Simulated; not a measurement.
## Run report: ZnH4N2O8, geometry relaxation (part 2 of 3)

The same run, continued: ZnH4N2O8 (P2₁/c, 30 atoms in the cell); DFT, PBE, plane-wave PAW, default files, scalar-relativistic, no spin polarisation; cutoff 420 eV, 4×4×3 k-mesh, Fermi–Dirac smearing of 0.02 eV. It belongs to a series of runs on one base structure; here: x stretched by -3 %, ions relaxed.

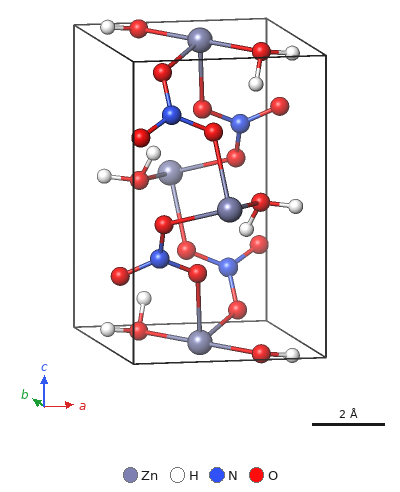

The geometry at step 6 of the log (ball-and-stick view of the cell of the calculation, seen slightly off an axis).

### Output, continued
```
--- PAW observables at the nuclei: V_zz in 10²¹ V/m², potentials from the cell's mean, atoms counted from 1 ---
  atom   1  Zn V_zz =    -6.491799   η = 0.3211   by run symmetry: allowed   C_q = -19.1505 MHz
            electrostatic potential = -3938.506136 V   contact ρ = 166580.781697 e/Å³
  atom   2  Zn V_zz =    -6.491799   η = 0.3211   by run symmetry: allowed   C_q = -19.1505 MHz
            electrostatic potential = -3938.506136 V   contact ρ = 166580.781697 e/Å³
  atom   3  H  V_zz =    +3.460864   η = 0.1037   by run symmetry: allowed   C_q = +0.2392 MHz
            electrostatic potential = -35.548413 V   contact ρ = 2.886753 e/Å³
  atom   4  H  V_zz =    +3.460864   η = 0.1037   by run symmetry: allowed   C_q = +0.2392 MHz
            electrostatic potential = -35.548413 V   contact ρ = 2.886753 e/Å³
  atom   5  H  V_zz =    +3.460864   η = 0.1037   by run symmetry: allowed   C_q = +0.2392 MHz
            electrostatic potential = -35.548413 V   contact ρ = 2.886753 e/Å³
  atom   6  H  V_zz =    +3.460864   η = 0.1037   by run symmetry: allowed   C_q = +0.2392 MHz
            electrostatic potential = -35.548413 V   contact ρ = 2.886753 e/Å³
  atom   7  H  V_zz =    +3.357264   η = 0.1128   by run symmetry: allowed   C_q = +0.2320 MHz
            electrostatic potential = -35.565138 V   contact ρ = 2.846231 e/Å³
  atom   8  H  V_zz =    +3.357264   η = 0.1128   by run symmetry: allowed   C_q = +0.2320 MHz
            electrostatic potential = -35.565138 V   contact ρ = 2.846231 e/Å³
  atom   9  H  V_zz =    +3.357264   η = 0.1128   by run symmetry: allowed   C_q = +0.2320 MHz
            electrostatic potential = -35.565138 V   contact ρ = 2.846231 e/Å³
  atom  10  H  V_zz =    +3.357264   η = 0.1128   by run symmetry: allowed   C_q = +0.2320 MHz
            electrostatic potential = -35.565138 V   contact ρ = 2.846231 e/Å³
  atom  11  N  V_zz =    -1.543559   η = 0.7312   by run symmetry: allowed   C_q = -0.7629 MHz
            electrostatic potential = -502.065179 V   contact ρ = 1412.826383 e/Å³
  atom  12  N  V_zz =    -1.543559   η = 0.7312   by run symmetry: allowed   C_q = -0.7629 MHz
            electrostatic potential = -502.065179 V   contact ρ = 1412.826383 e/Å³
  atom  13  N  V_zz =    -1.543559   η = 0.7312   by run symmetry: allowed   C_q = -0.7629 MHz
            electrostatic potential = -502.065179 V   contact ρ = 1412.826383 e/Å³
  atom  14  N  V_zz =    -1.543559   η = 0.7312   by run symmetry: allowed   C_q = -0.7629 MHz
            electrostatic potential = -502.065179 V   contact ρ = 1412.826383 e/Å³
  atom  15  O  V_zz =   -20.488470   η = 0.8960   by run symmetry: allowed   C_q = +12.6726 MHz
            electrostatic potential = -616.974233 V   contact ρ = 2160.248740 e/Å³
  atom  16  O  V_zz =   -20.488470   η = 0.8960   by run symmetry: allowed   C_q = +12.6726 MHz
            electrostatic potential = -616.974233 V   contact ρ = 2160.248740 e/Å³
  atom  17  O  V_zz =   -20.488470   η = 0.8960   by run symmetry: allowed   C_q = +12.6726 MHz
            electrostatic potential = -616.974233 V   contact ρ = 2160.248740 e/Å³
  atom  18  O  V_zz =   -20.488470   η = 0.8960   by run symmetry: allowed   C_q = +12.6726 MHz
            electrostatic potential = -616.974233 V   contact ρ = 2160.248740 e/Å³
  atom  19  O  V_zz =   +21.380047   η = 0.5111   by run symmetry: allowed   C_q = -13.2240 MHz
            electrostatic potential = -616.709100 V   contact ρ = 2159.501166 e/Å³
  atom  20  O  V_zz =   +21.380047   η = 0.5111   by run symmetry: allowed   C_q = -13.2240 MHz
            electrostatic potential = -616.709100 V   contact ρ = 2159.501166 e/Å³
  atom  21  O  V_zz =   +21.380047   η = 0.5111   by run symmetry: allowed   C_q = -13.2240 MHz
            electrostatic potential = -616.709100 V   contact ρ = 2159.501166 e/Å³
  atom  22  O  V_zz =   +21.380047   η = 0.5111   by run symmetry: allowed   C_q = -13.2240 MHz
            electrostatic potential = -616.709100 V   contact ρ = 2159.501166 e/Å³
  atom  23  O  V_zz =   +21.732387   η = 0.4690   by run symmetry: allowed   C_q = -13.4420 MHz
            electrostatic potential = -616.709363 V   contact ρ = 2159.337310 e/Å³
  atom  24  O  V_zz =   +21.732387   η = 0.4690   by run symmetry: allowed   C_q = -13.4420 MHz
            electrostatic potential = -616.709363 V   contact ρ = 2159.337310 e/Å³
  atom  25  O  V_zz =   +21.732387   η = 0.4690   by run symmetry: allowed   C_q = -13.4420 MHz
            electrostatic potential = -616.709363 V   contact ρ = 2159.337310 e/Å³
  atom  26  O  V_zz =   +21.732387   η = 0.4690   by run symmetry: allowed   C_q = -13.4420 MHz
            electrostatic potential = -616.709363 V   contact ρ = 2159.337310 e/Å³
  atom  27  O  V_zz =   -12.353751   η = 0.7254   by run symmetry: allowed   C_q = +7.6411 MHz
            electrostatic potential = -617.101097 V   contact ρ = 2154.722265 e/Å³
  atom  28  O  V_zz =   -12.353751   η = 0.7254   by run symmetry: allowed   C_q = +7.6411 MHz
            electrostatic potential = -617.101097 V   contact ρ = 2154.722265 e/Å³
  atom  29  O  V_zz =   -12.353751   η = 0.7254   by run symmetry: allowed   C_q = +7.6411 MHz
            electrostatic potential = -617.101097 V   contact ρ = 2154.722265 e/Å³
  atom  30  O  V_zz =   -12.353751   η = 0.7254   by run symmetry: allowed   C_q = +7.6411 MHz
            electrostatic potential = -617.101097 V   contact ρ = 2154.722265 e/Å³
--- Band table (eV; the first three rows and the last of 21) ---
  k-point 0: bands = ["-23.5631", "-23.5298", "-23.4891", "-23.4713", "-18.2899", "-18.2789", "-18.2527", "-18.2130", "-17.9139", "-17.8529", "-17.7921", "-17.7870", "-17.3172", "-17.2625", "-17.2553", "-17.2497", "-8.1003", "-7.7467", "-7.6137", "-7.5443", "-6.0872", "-6.0107", "-5.9435", "-5.9022", "-5.7352", "-5.7173", "-5.4514", "-5.3624", "-5.2710", "-5.2335", "-5.2040", "-5.0817", "-4.9207", "-4.7473", "-4.5293", "-4.4950", "-3.5012", "-3.4382", "-2.4683", "-2.4120", "-2.3948", "-2.3235", "-2.2132", "-2.1771", "-2.0665", "-2.0589", "-1.9912", "-1.9318", "-1.6331", "-1.5190", "-0.7568", "-0.6463", "-0.5316", "-0.1537", "-0.1273", "0.0045", "0.0620", "0.0711", "0.3051", "0.4139", "0.4161", "0.4188", "0.5582", "0.6182", "0.6386", "0.7465", "0.8684", "0.8773", "1.2424", "1.2574", "1.5274", "1.6965", "1.7765", "2.0786", "5.5008", "5.6701", "5.7998", "5.8000", "6.9447", "8.6347", "9.8513", "10.0729", "10.3162", "10.4731", "10.6500", "10.7411", "11.1641", "11.7406", "11.7618", "12.0003", "12.1606", "12.2603", "13.2090", "13.3791", "13.6079", "13.6180", "13.7905", "13.8289", "13.9806", "14.2678", "14.6853", "14.7190", "14.7695", "15.0141"]
  k-point 1: bands = ["-23.5549", "-23.5383", "-23.4846", "-23.4757", "-18.2876", "-18.2826", "-18.2399", "-18.2205", "-17.8891", "-17.8352", "-17.8307", "-17.8002", "-17.2991", "-17.2684", "-17.2594", "-17.2531", "-8.0131", "-7.8361", "-7.5906", "-7.5557", "-6.0841", "-6.0437", "-5.9295", "-5.8714", "-5.7761", "-5.5823", "-5.5649", "-5.4111", "-5.3249", "-5.2693", "-5.1846", "-5.1205", "-4.7905", "-4.6424", "-4.6116", "-4.5243", "-3.4715", "-3.4404", "-2.5152", "-2.4635", "-2.3501", "-2.2837", "-2.2817", "-2.2124", "-2.0323", "-2.0053", "-1.9689", "-1.9317", "-1.5331", "-1.4917", "-0.8672", "-0.7602", "-0.2471", "-0.1227", "-0.1084", "0.0149", "0.0796", "0.0810", "0.2424", "0.2586", "0.4229", "0.4514", "0.5038", "0.5471", "0.6457", "0.6981", "0.8350", "0.8584", "1.2655", "1.2740", "1.6539", "1.7065", "1.8025", "1.9723", "5.5230", "5.5993", "5.8101", "5.8108", "7.3338", "8.1478", "9.8595", "9.9769", "10.4957", "10.5498", "10.5940", "10.8279", "11.3303", "11.6315", "11.8342", "11.9636", "12.1161", "12.1295", "13.2281", "13.4203", "13.5922", "13.6459", "13.8264", "14.0438", "14.0497", "14.3405", "14.5912", "14.5965", "14.8375", "14.9618"]
  k-point 2: bands = ["-23.5522", "-23.5213", "-23.4999", "-23.4799", "-18.2775", "-18.2714", "-18.2523", "-18.2227", "-17.9088", "-17.8649", "-17.7935", "-17.7893", "-17.3094", "-17.2690", "-17.2566", "-17.2538", "-8.0412", "-7.7206", "-7.7090", "-7.5737", "-6.1396", "-6.0709", "-5.8608", "-5.8227", "-5.7060", "-5.6168", "-5.4319", "-5.4305", "-5.3196", "-5.2909", "-5.2021", "-5.0825", "-4.8655", "-4.7656", "-4.5154", "-4.4937", "-3.4833", "-3.4380", "-2.5206", "-2.3997", "-2.3364", "-2.3217", "-2.2758", "-2.2126", "-2.0329", "-2.0292", "-1.9932", "-1.9349", "-1.5802", "-1.4686", "-0.8789", "-0.6728", "-0.4666", "-0.1596", "-0.0633", "0.0333", "0.1382", "0.1904", "0.2952", "0.3514", "0.3979", "0.4398", "0.5025", "0.6006", "0.6544", "0.6634", "0.7704", "0.8272", "1.1927", "1.2045", "1.5862", "1.7037", "1.7850", "2.0221", "5.5002", "5.6674", "5.6824", "5.7710", "7.3900", "8.6142", "9.9474", "10.0348", "10.1885", "10.3592", "10.6764", "10.7955", "11.2037", "11.4755", "11.7730", "11.9711", "12.1513", "12.3003", "13.0220", "13.2443", "13.6380", "13.6397", "13.8871", "14.0007", "14.1530", "14.1989", "14.3977", "14.7046", "14.7153", "14.9807"]
  k-point 20: bands = ["-23.5156", "-23.5156", "-23.5035", "-23.5035", "-18.2895", "-18.2895", "-18.2736", "-18.2736", "-17.8745", "-17.8745", "-17.8406", "-17.8406", "-17.2612", "-17.2612", "-17.2196", "-17.2196", "-7.8690", "-7.8690", "-7.6740", "-7.6740", "-5.9923", "-5.9923", "-5.7305", "-5.7305", "-5.5565", "-5.5565", "-5.4408", "-5.4408", "-5.1861", "-5.1861", "-5.0121", "-5.0121", "-4.8842", "-4.8842", "-4.5983", "-4.5983", "-3.5296", "-3.5296", "-2.3994", "-2.3994", "-2.3025", "-2.3025", "-2.2701", "-2.2701", "-2.0886", "-2.0886", "-1.9852", "-1.9852", "-1.3173", "-1.3173", "-0.8102", "-0.8102", "-0.7182", "-0.7182", "-0.2598", "-0.2598", "0.1653", "0.1653", "0.2349", "0.2349", "0.3976", "0.3976", "0.5262", "0.5262", "0.5991", "0.5991", "0.6727", "0.6727", "1.1211", "1.1211", "1.5687", "1.5687", "1.8500", "1.8500", "5.6764", "5.6764", "5.7183", "5.7183", "8.6296", "8.6296", "10.1180", "10.1180", "10.6436", "10.6436", "10.8493", "10.8493", "11.5855", "11.5855", "12.0487", "12.0487", "12.5712", "12.5712", "12.8809", "12.8809", "13.3450", "13.3450", "13.8047", "13.8047", "13.9950", "13.9950", "14.5299", "14.5299", "15.0510", "15.0510"]
--- Relaxed structure (6 steps of the walk, 5 accepted, 0 SCFs on fresh bases) ---
  F+E_penalty+E_count = -17362.76928723 eV   max|allowed force component| = 1.839e-2 eV/Å
  atoms:
    - { symbol: Zn, position: [0.5, -9.914640140940264e-20, 0.5] }
    - { symbol: Zn, position: [0.5, 0.49999999999999994, 6.758614069653386e-21] }
    - { symbol: H, position: [0.6887779301428191, 0.32997192661068403, 0.3906834879029517] }
    - { symbol: H, position: [0.3112220698571809, 0.8299719266106841, 0.10931651209704822] }
    - { symbol: H, position: [0.3112220698571809, 0.6700280733893158, 0.6093165120970483] }
    - { symbol: H, position: [0.6887779301428192, 0.170028073389316, 0.8906834879029517] }
    - { symbol: H, position: [0.9111286929116075, 0.22132725821339883, 0.4752580306578461] }
    - { symbol: H, position: [0.08887130708839251, 0.7213272582133987, 1.024741969342154] }
    - { symbol: H, position: [0.0888713070883925, 0.7786727417866012, 0.524741969342154] }
    - { symbol: H, position: [0.9111286929116074, 0.2786727417866011, -0.024741969342153964] }
    - { symbol: N, position: [0.24454444455643015, 0.3500029973371828, 0.3001661509780286] }
    - { symbol: N, position: [0.7554555554435698, 0.8500029973371829, 0.19983384902197138] }
    - { symbol: N, position: [0.7554555554435697, 0.6499970026628171, 0.6998338490219714] }
    - { symbol: N, position: [0.24454444455643015, 0.14999700266281707, 0.8001661509780286] }
    - { symbol: O, position: [0.06169672925793286, 0.4227601591394436, 0.2376308265305663] }
    - { symbol: O, position: [0.9383032707420669, 0.9227601591394436, 0.2623691734694337] }
    - { symbol: O, position: [0.9383032707420668, 0.5772398408605564, 0.7623691734694338] }
    - { symbol: O, position: [0.061696729257932854, 0.07723984086055641, 0.7376308265305662] }
    - { symbol: O, position: [0.4516768690574753, 0.38343334681947194, 0.24352423371436288] }
    - { symbol: O, position: [0.5483231309425248, 0.8834333468194719, 0.2564757662856371] }
    - { symbol: O, position: [0.5483231309425248, 0.616566653180528, 0.756475766285637] }
    - { symbol: O, position: [0.4516768690574753, 0.11656665318052799, 0.743524233714363] }
    - { symbol: O, position: [0.2318790161516273, 0.23624683557011955, 0.42736359348256325] }
    - { symbol: O, position: [0.7681209838483729, 0.7362468355701195, 0.07263640651743675] }
    - { symbol: O, position: [0.7681209838483729, 0.7637531644298804, 0.5726364065174367] }
    - { symbol: O, position: [0.23187901615162732, 0.26375316442988045, 0.9273635934825633] }
    - { symbol: O, position: [0.739484226764779, 0.2553596820789318, 0.4884892398628259] }
    - { symbol: O, position: [0.260515773235221, 0.7553596820789319, 0.011510760137174177] }
    - { symbol: O, position: [0.26051577323522096, 0.7446403179210679, 0.5115107601371741] }
    - { symbol: O, position: [0.739484226764779, 0.24464031792106816, 0.9884892398628258] }
--- Löwdin populations: 30 sites ---
  site symbol       q [e]
     0     Zn     10.5080
     1     Zn     10.5080
     2      H      0.6023
     3      H      0.6023
     4      H      0.6023
     5      H      0.6023
     6      H      0.6013
     7      H      0.6013
     8      H      0.6013
     9      H      0.6013
    10      N      4.1747
    11      N      4.1747
    12      N      4.1747
    13      N      4.1747
    14      O      6.3423
    15      O      6.3423
    16      O      6.3423
    17      O      6.3423
    18      O      6.4562
    19      O      6.4562
    20      O      6.4562
    21      O      6.4562
    22      O      6.4771
    23      O      6.4771
    24      O      6.4771
    25      O      6.4771
    26      O      6.7291
    27      O      6.7291
    28      O      6.7291
    29      O      6.7291
  spilling = 0.009812 (of n_electrons = 148.000000)
```

### File populations.tsv
```
# site	symbol	l	j	q
# orbitals = lowdin
# n_electrons = 148.000000
# spilling = 0.009812
0	Zn	0_4S	-	0.528066
0	Zn	2_3D	-	9.979953
1	Zn	0_4S	-	0.528066
1	Zn	2_3D	-	9.979953
2	H	0_1S	-	0.602303
3	H	0_1S	-	0.602303
4	H	0_1S	-	0.602303
5	H	0_1S	-	0.602303
6	H	0_1S	-	0.601349
7	H	0_1S	-	0.601349
8	H	0_1S	-	0.601349
9	H	0_1S	-	0.601349
10	N	0_2S	-	1.033608
10	N	1_2P	-	3.141095
11	N	0_2S	-	1.033608
11	N	1_2P	-	3.141095
12	N	0_2S	-	1.033608
12	N	1_2P	-	3.141095
13	N	0_2S	-	1.033608
13	N	1_2P	-	3.141095
14	O	0_2S	-	1.752729
14	O	1_2P	-	4.589541
15	O	0_2S	-	1.752729
15	O	1_2P	-	4.589541
16	O	0_2S	-	1.752729
16	O	1_2P	-	4.589541
17	O	0_2S	-	1.752729
17	O	1_2P	-	4.589541
18	O	0_2S	-	1.757443
18	O	1_2P	-	4.698712
19	O	0_2S	-	1.757443
19	O	1_2P	-	4.698712
20	O	0_2S	-	1.757443
20	O	1_2P	-	4.698712
21	O	0_2S	-	1.757443
21	O	1_2P	-	4.698712
22	O	0_2S	-	1.759324
22	O	1_2P	-	4.717760
23	O	0_2S	-	1.759324
23	O	1_2P	-	4.717760
24	O	0_2S	-	1.759324
24	O	1_2P	-	4.717760
25	O	0_2S	-	1.759324
25	O	1_2P	-	4.717760
26	O	0_2S	-	1.638204
26	O	1_2P	-	5.090896
27	O	0_2S	-	1.638204
27	O	1_2P	-	5.090896
28	O	0_2S	-	1.638204
28	O	1_2P	-	5.090896
29	O	0_2S	-	1.638204
29	O	1_2P	-	5.090896
```

### File rho_z.tsv
```
# z_ang	rho[e/angstrom^3]
# format = dft-planar-average/11
# lattice	5.581380000	0.000000000	0.000000000
# lattice	0.000000000	5.978000000	0.000000000
# lattice	-0.149205374	0.000000000	8.555617360
# sites	30
# site	30	2.716087313	-0.000000000	4.277808680
# site	30	2.790690000	2.989000000	0.000000000
# site	1	3.786039288	1.972572177	3.342538431
# site	1	1.720738025	4.961572177	0.935270249
# site	1	1.646135338	4.005427823	5.213078929
# site	1	3.711436601	1.016427823	7.620347112
# site	1	5.014444412	1.323094350	4.066125858
# site	1	0.343127527	4.312094350	8.767300183
# site	1	0.417730214	4.654905650	4.489491503
# site	1	5.089047099	1.665905650	-0.211682822
# site	7	1.320109069	2.092317918	2.568106732
# site	7	4.186668244	5.081317918	1.709701948
# site	7	4.112065557	3.885682082	5.987510628
# site	7	1.245506382	0.896682082	6.845915412
# site	8	0.308897094	2.527260231	2.033078425
# site	8	5.197880219	5.516260231	2.244730255
# site	8	5.123277531	3.450739769	6.522538935
# site	8	0.234294407	0.461739769	6.310887105
# site	8	2.484645119	2.292164547	2.083500162
# site	8	3.022132194	5.281164547	2.194308519
# site	8	2.947529507	3.685835453	6.472117199
# site	8	2.410042432	0.696835453	6.361308842
# site	8	1.230439958	1.412283583	3.656359380
# site	8	4.276337355	4.401283583	0.621449301
# site	8	4.201734667	4.565716417	4.899257981
# site	8	1.155837271	1.576716417	7.934168060
# site	8	4.054457254	1.526540179	4.179327021
# site	8	1.452320059	4.515540179	0.098481659
# site	8	1.377717372	4.451459821	4.376290339
# site	8	3.979854567	1.462459821	8.457135701
0.000000	1.009804e0
0.142615	9.156195e-1
0.285231	7.214618e-1
0.427846	5.562161e-1
0.570461	4.461715e-1
0.713077	3.611427e-1
0.855692	2.876356e-1
0.998307	2.325038e-1
1.140922	2.078678e-1
1.283538	2.251080e-1
1.426153	2.875664e-1
1.568768	3.997490e-1
1.711384	5.620098e-1
1.853999	7.390807e-1
1.996614	8.708136e-1
2.139230	9.180176e-1
2.281845	8.708136e-1
2.424460	7.390807e-1
2.567075	5.620098e-1
2.709691	3.997490e-1
2.852306	2.875664e-1
2.994921	2.251080e-1
3.137537	2.078678e-1
3.280152	2.325038e-1
3.422767	2.876356e-1
3.565383	3.611427e-1
3.707998	4.461715e-1
3.850613	5.562161e-1
3.993229	7.214618e-1
4.135844	9.156195e-1
4.278459	1.009804e0
4.421074	9.156195e-1
4.563690	7.214618e-1
4.706305	5.562161e-1
4.848920	4.461715e-1
4.991536	3.611427e-1
5.134151	2.876356e-1
5.276766	2.325038e-1
5.419382	2.078678e-1
5.561997	2.251080e-1
5.704612	2.875664e-1
5.847227	3.997490e-1
5.989843	5.620098e-1
6.132458	7.390807e-1
6.275073	8.708136e-1
6.417689	9.180176e-1
6.560304	8.708136e-1
6.702919	7.390807e-1
6.845535	5.620098e-1
6.988150	3.997490e-1
7.130765	2.875664e-1
7.273381	2.251080e-1
7.415996	2.078678e-1
7.558611	2.325038e-1
7.701226	2.876356e-1
7.843842	3.611427e-1
7.986457	4.461715e-1
8.129072	5.562161e-1
8.271688	7.214618e-1
8.414303	9.156195e-1
```

### File v_z.tsv
```
# z_ang	v_es[eV]	v_tot[eV]
# format = dft-planar-average/11
# xc	pbe
# density_cutoff_ev	1680
# datasets	Zn=:simpson_from_first_knot:soft	H=:simpson_from_first_knot:soft	N=:simpson_from_first_knot:soft	O=:simpson_from_first_knot:soft
# lattice	5.581380000	0.000000000	0.000000000
# lattice	0.000000000	5.978000000	0.000000000
# lattice	-0.149205374	0.000000000	8.555617360
# sites	30
# site	30	2.716087313	-0.000000000	4.277808680
# site	30	2.790690000	2.989000000	0.000000000
# site	1	3.786039288	1.972572177	3.342538431
# site	1	1.720738025	4.961572177	0.935270249
# site	1	1.646135338	4.005427823	5.213078929
# site	1	3.711436601	1.016427823	7.620347112
# site	1	5.014444412	1.323094350	4.066125858
# site	1	0.343127527	4.312094350	8.767300183
# site	1	0.417730214	4.654905650	4.489491503
# site	1	5.089047099	1.665905650	-0.211682822
# site	7	1.320109069	2.092317918	2.568106732
# site	7	4.186668244	5.081317918	1.709701948
# site	7	4.112065557	3.885682082	5.987510628
# site	7	1.245506382	0.896682082	6.845915412
# site	8	0.308897094	2.527260231	2.033078425
# site	8	5.197880219	5.516260231	2.244730255
# site	8	5.123277531	3.450739769	6.522538935
# site	8	0.234294407	0.461739769	6.310887105
# site	8	2.484645119	2.292164547	2.083500162
# site	8	3.022132194	5.281164547	2.194308519
# site	8	2.947529507	3.685835453	6.472117199
# site	8	2.410042432	0.696835453	6.361308842
# site	8	1.230439958	1.412283583	3.656359380
# site	8	4.276337355	4.401283583	0.621449301
# site	8	4.201734667	4.565716417	4.899257981
# site	8	1.155837271	1.576716417	7.934168060
# site	8	4.054457254	1.526540179	4.179327021
```

The run behind this (30 atoms in its input) took 73 s of wall time on 4 threads of Arm Neoverse V1, with a peak memory of 1.2 GiB. Launch command: `dft run input.yaml --threads 4 --pin off --max-ram 8192MiB --backend cpu --events-out ev --progress --plain --runs-dir out`. The host was shared, and the program was a development build.
